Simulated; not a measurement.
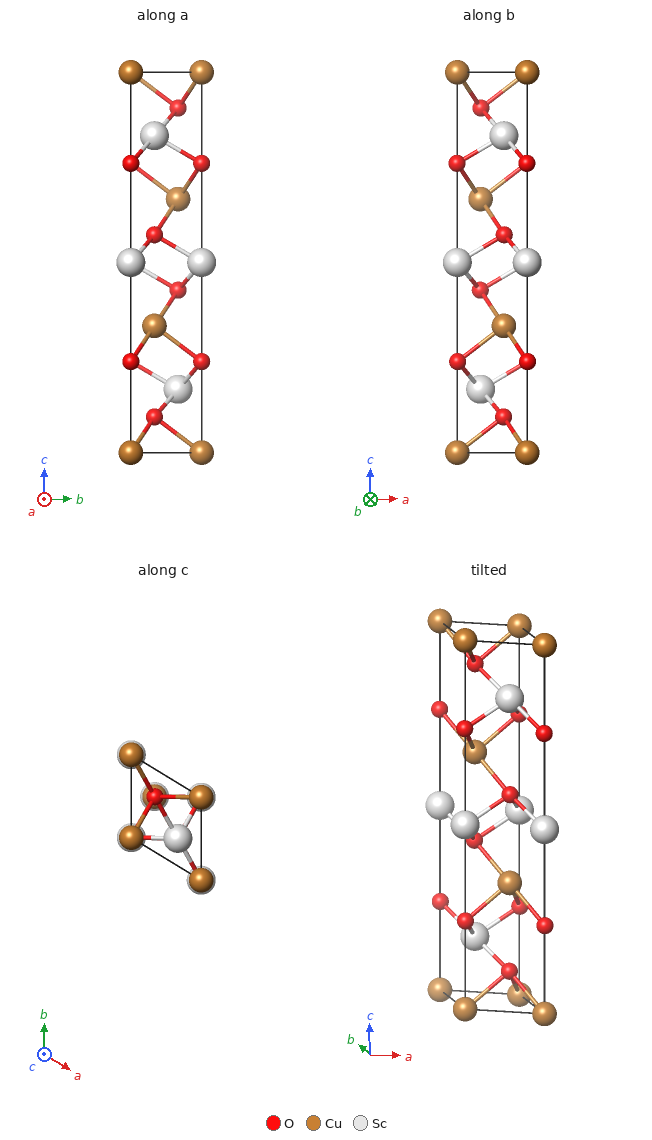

The crystal in a ball-and-stick representation, seen along the a axis, along the b axis, along the c axis and slightly off an axis. The lines enclose the drawn cell (a repeat of the simulation cell); boundary atoms appear with their images.

Lattice parameters: a = 3.1773 Å, b = 3.2201 Å, c = 14.7746 Å, α = 90.000°, β = 90.000°, γ = 121.339°.

Question: Transcribe the picture into a CIF in P1 with every atom of the cell, with free fractional coordinates to two decimals.

Answer:
```cif
data_structure
_symmetry_space_group_name_H-M 'P 1'
_symmetry_Int_Tables_number 1
_cell_length_a 3.1773
_cell_length_b 3.2201
_cell_length_c 14.7746
_cell_angle_alpha 90.000
_cell_angle_beta 90.000
_cell_angle_gamma 121.339
_cell_volume 129.11
loop_
_atom_site_label
_atom_site_type_symbol
_atom_site_fract_x
_atom_site_fract_y
_atom_site_fract_z
_atom_site_occupancy
O1 O 0.66 0.33 0.09 1
Cu1 Cu 0.00 0.00 0.00 1
Sc1 Sc 0.33 0.67 0.17 1
O2 O 0.33 0.67 0.43 1
Sc2 Sc 0.00 0.00 0.50 1
O3 O 0.00 0.00 0.24 1
Cu2 Cu 0.67 0.33 0.33 1
O4 O 0.00 0.00 0.76 1
Cu3 Cu 0.33 0.67 0.67 1
Sc3 Sc 0.67 0.33 0.83 1
O5 O 0.67 0.33 0.57 1
O6 O 0.34 0.67 0.91 1
```

The model was built from a structure type filled with these elements by a generator (whether the compound takes this form wasn't checked). The cell was then strained or its atoms displaced on purpose. The program was used for an electronic-structure calculation on it.

Run time: the r2SCAN single point behind this (4 atoms in its input) took 13 s on 4 threads (processor not recorded). Launch command: `dft run input.yaml --threads 4 --pin off --max-ram 3686MiB --backend cpu --events-out ev --progress --plain --runs-dir out`. The program was a development build.
